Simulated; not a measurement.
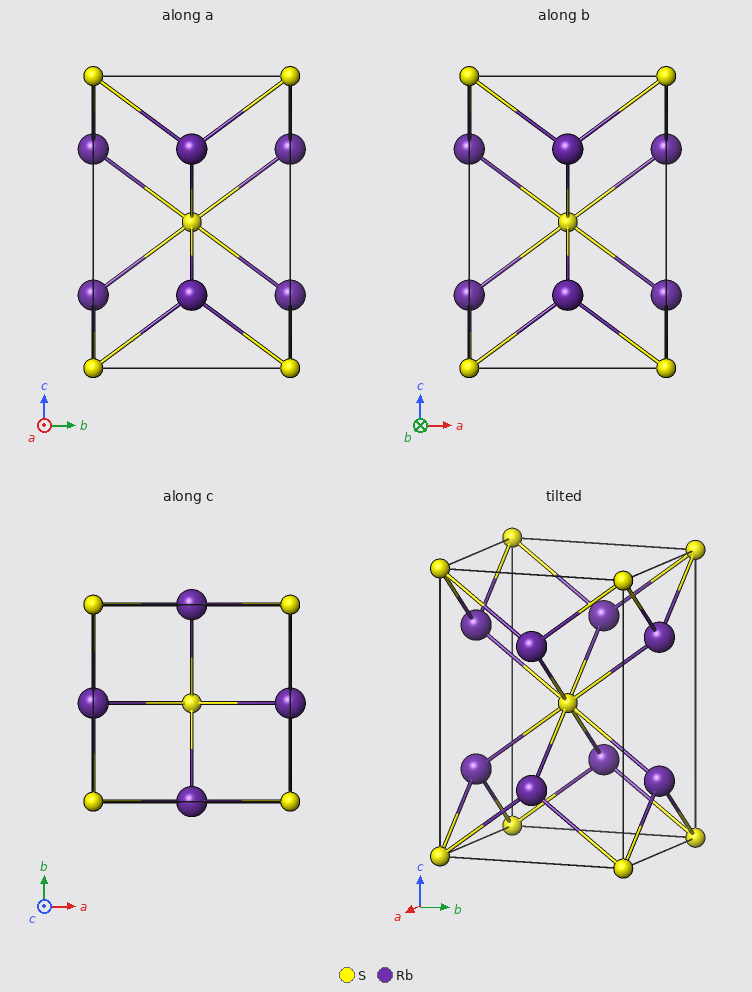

Ball-and-stick drawing of the structure, looking along the a axis, along the b axis, along the c axis and slightly off an axis. The parallelepiped is the conventional unit cell.

Lattice parameters: a = 5.493 Å, b = 5.493 Å, c = 8.147 Å, α = 90.00°, β = 90.00°, γ = 90.00°.

> Write the structure as a table of Wyckoff sites.

Space group I4/mmm (No. 139).
```tsv
atom	site	x	y	z
S	2a	0.0000	0.0000	0.0000
Rb	4d	0.0000	0.5000	0.2500
```

The cell started as a structure type filled with these elements by a generator (whether the compound takes this form wasn't checked). The cell was then strained or its atoms displaced on purpose. It was run through an electronic-structure code as a DFT input.

The PBE single point behind this (3 atoms in its input) took 1.2 s of wall time on 4 threads (processor not recorded). The program was a development build.
